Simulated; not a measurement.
**What a change does: single-point calculation on ZnO**

System: ZnO (Pm-3m, 2 atoms in the cell).
Method of run A: DFT PBEsol, scalar-relativistic, plane waves, PAW, no spin polarisation.

Text and figures count atoms from 1; the logs count them from 0 in places.

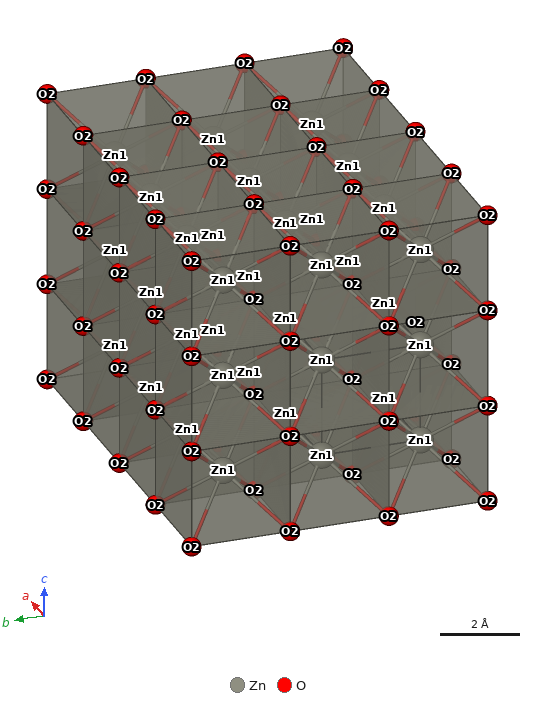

Fig. 1: The structure as given in the input (polyhedral view of the cell of the calculation, repeated 3 × 2 × 2, seen at an oblique angle; polyhedra are completed across the faces of the cell; atoms are numbered from 1 in the order of the input).

### The input, run A
```yaml
crystal:
  lattice:
    - [2.6797503601, 0.0, 0.0]
    - [0.0, 2.6797503601, 0.0]
    - [0.0, 0.0, 2.6797503601]
  atoms:
    - { symbol: Zn, position: [0.0, 0.0, 0.0] }
    - { symbol: O, position: [0.5, 0.5, 0.5] }
basis:
  ecutwfc: 420
kpoints:
  mp_grid: { grid: [6, 6, 6] }
hamiltonian:
  xc: pbesol
scf:
  occupations: { method: gaussian, width: 0.05 }
output:
  forces: true
  stress: true
  eigenvalues: true
```

Command:
```bash
dft run input.yaml --threads 1 --pin off --max-ram 1228MiB --backend cpu --events-out ev --progress --plain --runs-dir out
```

Hardware: 1 thread of Intel Xeon (Granite Rapids), 64 GiB of memory available, shared host.

### Output, shortened to warnings, some set-up lines, iterations and results (run A)
```
Basis set: ecut = 420 eV, 389 PW (Γ), exchange–correlation on 36×36×36 points (8 copies of the dense FFT grid, shifted against one another)
Symmetry: 48 space group operations
k-points: 20 of 216
Initial density: superposition of atomic densities (neutral atoms: chi_scale 0, normalization atom), corrected by the library's trained network
[...]
SCF iter   1: F=—  HF=-3840.754059 eV  |F-HF|=—  |Δ(HF+E_count)|=         —  Δρ=1.49e-2  dr2=3.20e-2  ethr=1.77e-3  ⟨swp⟩=5.2  Hψ=1376  notcnv=0
SCF iter   2: F=—  HF=-3840.746342 eV  |F-HF|=—  |Δ(HF+E_count)|=   7.72e-3  Δρ=4.42e-3  dr2=3.63e-3  ethr=1.78e-4  ⟨swp⟩=2.5  Hψ=545  notcnv=0
SCF iter   3: F=—  HF=-3840.745603 eV  |F-HF|=—  |Δ(HF+E_count)|=   7.39e-4  Δρ=1.51e-3  dr2=2.07e-4  ethr=2.02e-5  ⟨swp⟩=2.8  Hψ=478  notcnv=0
SCF iter   4: F=—  HF=-3840.745491 eV  |F-HF|=—  |Δ(HF+E_count)|=   1.12e-4  Δρ=3.47e-4  dr2=6.33e-6  ethr=1.15e-6  ⟨swp⟩=2.0  Hψ=395  notcnv=0
SCF iter   5: F=—  HF=-3840.745464 eV  |F-HF|=—  |Δ(HF+E_count)|=   2.74e-5  Δρ=3.49e-5  dr2=1.68e-7  ethr=3.52e-8  ⟨swp⟩=2.6  Hψ=473  notcnv=0
SCF iter   6: F=-3840.745464 eV  HF=-3840.745464 eV  |F-HF|=1.39e-9  |Δ(HF+E_count)|=   2.99e-8  Δρ=3.70e-6  dr2=2.22e-9  ethr=5.56e-10  ⟨swp⟩=5.2  Hψ=1185  notcnv=0
SCF 1 converged in 6 iterations: F = -3840.745464 eV  dr2 = 2.22e-9
SCF converged after 6 iterations
Free energy (F): -3840.745464 eV
Harris-Foulkes:  -3840.745464 eV  (|F-HF|=1.39e-9)
Internal energy: -3840.744891 eV  (E = F + TS)
E sigma→0 (E₀):  -3840.745177 eV
Entropy (-TS):   -0.000573 eV (-0.286 meV/atom)
Fermi energy:    10.569108 eV
--- Per-component energies (eV) ---
  E_band       = 80.823608
  E_kinetic    = 304.569937
  E_local      = -1647.166996  (includes V_loc(G=0)·N_el)
  E_nonlocal   = 669.226559
  E_hartree    = 669.555432
  E_xc         = -207.348717
  E_vxc        = -144.632458  (∫ρ·V_xc dr)
  E_paw        = -1947.992783  (= ΣΔE_a)
  E_vpaw       = -440.286094  (= ΣTr[D̂ρ^β])
  E_aug_tail   = 0.002074  (compensation charges beyond the density's cutoff)
  E_ewald      = -1682.423040
  E_core_change = 0.832643  (= ΣΔE_core)
  E_smearing   = -0.000573  (= −TS)
  E_closure    = -0.000000  (closes the sum)
  Σ components = -3840.745464   (vs F -3840.745464, Δ=0.00e0)
--- Forces (eV/Å), atoms counted from 1 ---
  atom   1  Zn    -0.00000000     0.00000000    -0.00000000
  atom   2  O      0.00000000    -0.00000000    -0.00000000
  max |Σ_I F_I| component: 5.78e-30 eV/Å
--- Stress (GPa, compression-positive) ---
       -6.521007       0.000000       0.000000
        0.000000      -6.521007       0.000000
        0.000000       0.000000      -6.521007
  P = ⅓ Tr σ = -6.5210 GPa (-65.210 kbar)
```

The input of run B differs as follows (lines with − go, lines with + come):
```diff
-    - [2.6797503601, 0.0, 0.0]
-    - [0.0, 2.6797503601, 0.0]
-    - [0.0, 0.0, 2.6797503601]
+    - [2.5946121097, 0.0, 0.0]
+    - [0.0, 2.5946121097, 0.0]
+    - [0.0, 0.0, 2.5946121097]
```

What does this change do to the results?

With the same functional and potentials, run B lies 11.1 meV per atom higher. The pressure goes from −6.52 to 12.20 GPa. The volume per atom goes from 9.62 to 8.73 Å³. The number of SCF iterations is the same. The plane waves at Γ go from 389 to 341.

### Output, shortened to warnings, some set-up lines, iterations and results (run B)
```
Basis set: ecut = 420 eV, 341 PW (Γ), exchange–correlation on 36×36×36 points (8 copies of the dense FFT grid, shifted against one another)
Symmetry: 48 space group operations
k-points: 20 of 216
Initial density: superposition of atomic densities (neutral atoms: chi_scale 0, normalization atom), corrected by the library's trained network
[...]
SCF iter   1: F=—  HF=-3840.731385 eV  |F-HF|=—  |Δ(HF+E_count)|=         —  Δρ=1.50e-2  dr2=2.85e-2  ethr=1.77e-3  ⟨swp⟩=4.6  Hψ=1398  notcnv=0
SCF iter   2: F=—  HF=-3840.724112 eV  |F-HF|=—  |Δ(HF+E_count)|=   7.27e-3  Δρ=4.38e-3  dr2=3.27e-3  ethr=1.58e-4  ⟨swp⟩=2.8  Hψ=562  notcnv=0
SCF iter   3: F=—  HF=-3840.723412 eV  |F-HF|=—  |Δ(HF+E_count)|=   7.00e-4  Δρ=1.64e-3  dr2=2.13e-4  ethr=1.82e-5  ⟨swp⟩=2.5  Hψ=469  notcnv=0
SCF iter   4: F=—  HF=-3840.723303 eV  |F-HF|=—  |Δ(HF+E_count)|=   1.09e-4  Δρ=3.87e-4  dr2=7.11e-6  ethr=1.18e-6  ⟨swp⟩=2.0  Hψ=399  notcnv=0
SCF iter   5: F=—  HF=-3840.723233 eV  |F-HF|=—  |Δ(HF+E_count)|=   6.98e-5  Δρ=3.14e-5  dr2=1.16e-7  ethr=3.95e-8  ⟨swp⟩=2.9  Hψ=478  notcnv=0
SCF iter   6: F=-3840.723233 eV  HF=-3840.723233 eV  |F-HF|=2.31e-9  |Δ(HF+E_count)|=   2.29e-8  Δρ=4.30e-6  dr2=2.99e-9  ethr=5.56e-10  ⟨swp⟩=5.1  Hψ=1135  notcnv=0
SCF 1 converged in 6 iterations: F = -3840.723233 eV  dr2 = 2.99e-9
SCF converged after 6 iterations
Free energy (F): -3840.723233 eV
Harris-Foulkes:  -3840.723233 eV  (|F-HF|=2.31e-9)
Internal energy: -3840.722721 eV  (E = F + TS)
E sigma→0 (E₀):  -3840.722977 eV
Entropy (-TS):   -0.000511 eV (-0.256 meV/atom)
Fermi energy:    12.297169 eV
--- Per-component energies (eV) ---
  E_band       = 107.493016
  E_kinetic    = 307.958202
  E_local      = -1565.989531  (includes V_loc(G=0)·N_el)
  E_nonlocal   = 669.668021
  E_hartree    = 641.226602
  E_xc         = -208.682534
  E_vxc        = -146.408420  (∫ρ·V_xc dr)
  E_paw        = -1948.109003  (= ΣΔE_a)
  E_vpaw       = -440.190456  (= ΣTr[D̂ρ^β])
  E_aug_tail   = 0.002074  (compensation charges beyond the density's cutoff)
  E_ewald      = -1737.629194
  E_core_change = 0.832643  (= ΣΔE_core)
  E_smearing   = -0.000511  (= −TS)
  E_closure    = -0.000000  (closes the sum)
  Σ components = -3840.723233   (vs F -3840.723233, Δ=0.00e0)
--- Forces (eV/Å), atoms counted from 1 ---
  atom   1  Zn    -0.00000000    -0.00000000     0.00000000
  atom   2  O      0.00000000     0.00000000     0.00000000
  max |Σ_I F_I| component: 1.70e-29 eV/Å
--- Stress (GPa, compression-positive) ---
       12.204713       0.000000       0.000000
        0.000000      12.204713       0.000000
        0.000000       0.000000      12.204713
  P = ⅓ Tr σ = 12.2047 GPa (122.047 kbar)
```

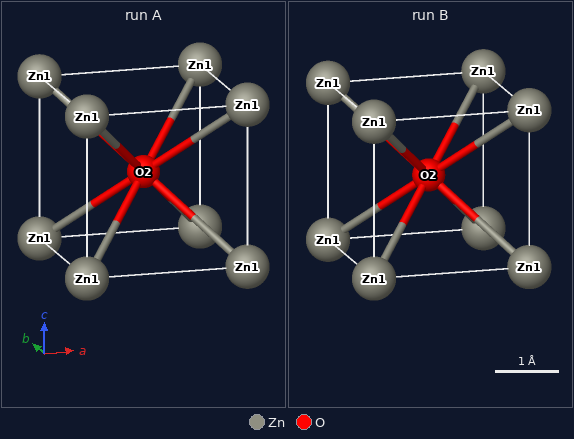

Fig. 2: The two input geometries at one scale (ball-and-stick view of the cell of the calculation, seen slightly off an axis). No atom moves by more than 0.005 Å relative to the cell. The drawn cell changes as follows: a = b = c 2.680 → 2.595 Å (−3.2 %); the volume changes by −9.2 %. Among the contacts that change: Zn1–O2 2.321 → 2.247 Å.

### The two runs side by side

```csv
quantity,run A,run B
outcome,converged,converged
free energy per atom (eV),−1920.3727,−1920.3616
gap on the mesh (eV),0.00,0.00
pressure (GPa),−6.52,12.20
volume per atom (Å³),9.62,8.73
largest force (eV/Å),0.000,0.000
SCF iterations,6,6
irreducible k-points,20,20
plane waves at Γ,389,341
```

For run A: The cell is under a tension of 6.5 GPa at this level, so it is not at its volume of zero pressure. For run B: The cell is under a pressure of 12.2 GPa at this level, so it is not at its volume of zero pressure.

Timing: of two timed runs behind this (PBEsol single point; inputs of 2 atoms), the shorter took 0.49 s of wall time and the longer 0.57 s, on one thread of Intel Xeon 6975P-C (Granite Rapids). The machines were shared, so the times are rough. The program was a development build.
